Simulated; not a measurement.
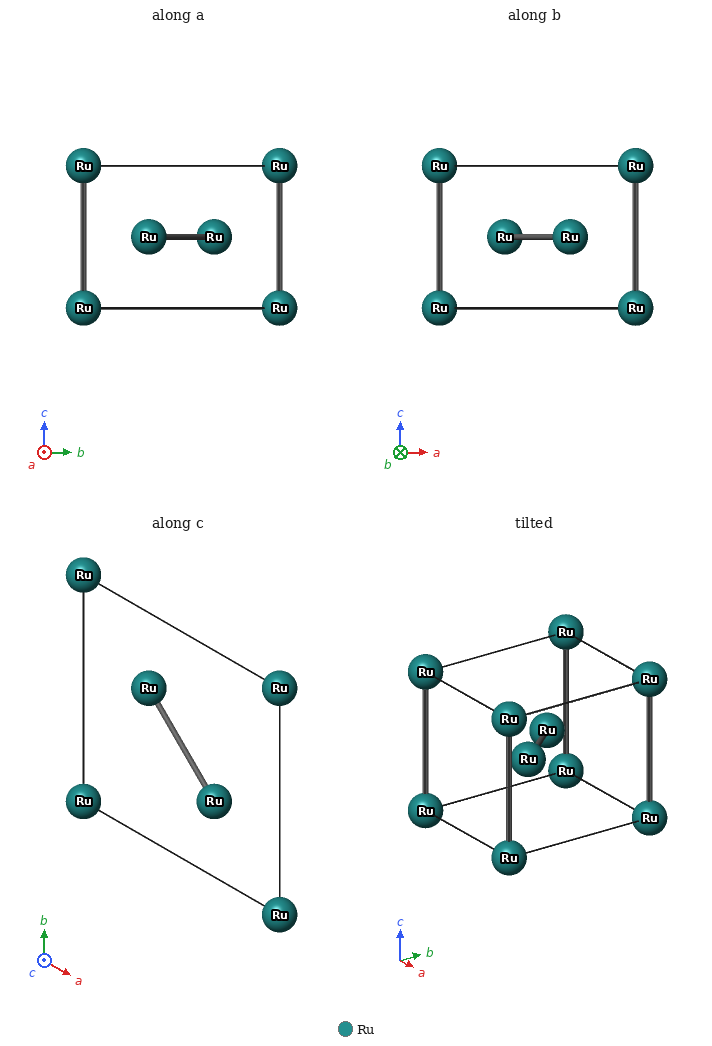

A ball-and-stick picture of a crystal structure, seen along the a axis, along the b axis, along the c axis and slightly off an axis. Atoms at the boundary of the conventional unit cell (the box) are drawn once for each face, edge or corner they touch.

Lattice parameters: a = 4.269 Å, b = 4.269 Å, c = 2.682 Å, α = 90.00°, β = 90.00°, γ = 120.00°. Put a along x and b in the xy plane.

> Express the structure as a POSCAR file.

```
Ru
1.0
     4.269    0.000    0.000
    -2.134    3.697    0.000
     0.000    0.000    2.682
Ru
3
Direct
  0.0000 0.0000 0.0000
  0.3333 0.6667 0.5000
  0.6667 0.3333 0.5000
```

Provenance: a structure type filled with this element by a generator (whether the element takes this form wasn't checked). Relaxation method: DFT, PBE, plane waves (420 eV) with PAW, scalar-relativistic.

A run of the PBE relaxation behind this (3 atoms in its input) needed 46 s of wall time on 2 threads of Arm Neoverse V1, with a peak memory of 0.41 GiB. The host was shared with other jobs. The program was a development build.
